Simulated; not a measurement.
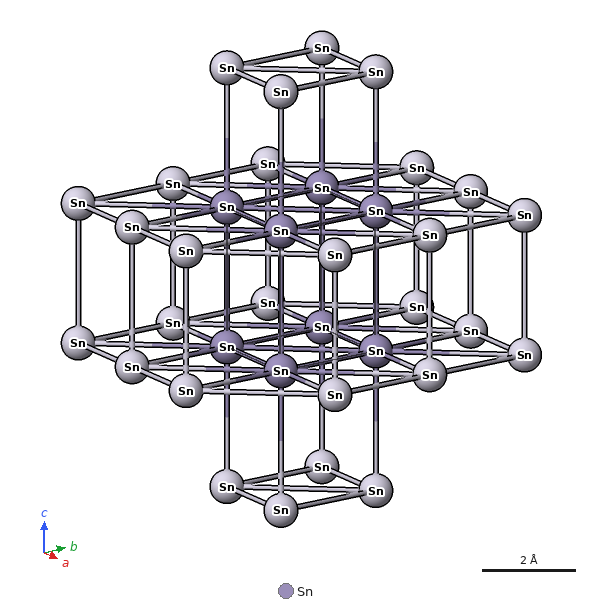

An orthographic ball-and-stick view of the structure, slightly off an axis. Atoms at the boundary of the conventional unit cell (the box) are drawn once for each face, edge or corner they touch. Every bond is drawn to its end, so some atoms lie outside the box, in fainter colours.

Sn, simple hexagonal, space group P6/mmm (No. 191), a = 3.268 Å, b = 3.268 Å, c = 3.073 Å, α = 90.00°, β = 90.00°, γ = 120.00°. Origin of the cell: a structure type filled with this element by a generator (whether the element takes this form wasn't checked). Earlier steps of the study, as a rule a relaxation of our own, may have changed the cell and positions, so they can lie some per cent off the listed ones. It went into a calculation with the program.

This one geometry was computed with an electronic-structure code (DFT, plane waves, PAW) at three levels of theory: PBEsol, r2SCAN and PBE.

**Which level gives the highest pressure at this volume, and what does that say about its equilibrium volume?**

Highest: PBE (0.0 GPa), which points to the largest equilibrium volume. Lowest, with the smallest volume: PBEsol (-2.7 GPa). Levels within 0.5 GPa of each other can't be told apart.

**How does the band gap change with the level of theory?**

All levels give a metal.

**Collect the results in a table.**

| level | cutoff (eV) | k-mesh of the run's cell | gap (eV) | pressure (GPa) |
| --- | --- | --- | --- | --- |
| PBEsol | 420 | 18×18×18 | metal | -2.7 |
| r2SCAN | 500 | 18×18×18 | metal | -1.5 |
| PBE | 420 | 18×18×18 | metal | 0.0 |

Gaps are taken on the k-mesh, the band path or extra points of each run.

Wall time of the runs: PBE single point, 15 s; PBEsol single point, 15 s; r2SCAN single point, 36 s. They ran on one thread of Intel Xeon Platinum 8375C (Ice Lake). Launch command: `dft run input.yaml --threads 1 --pin off --max-ram 3072MiB --backend cpu --events-out ev --progress --plain --runs-dir out`. The times give a sense of scale, and aren't a controlled comparison. The hosts were shared, and the program was a development build.
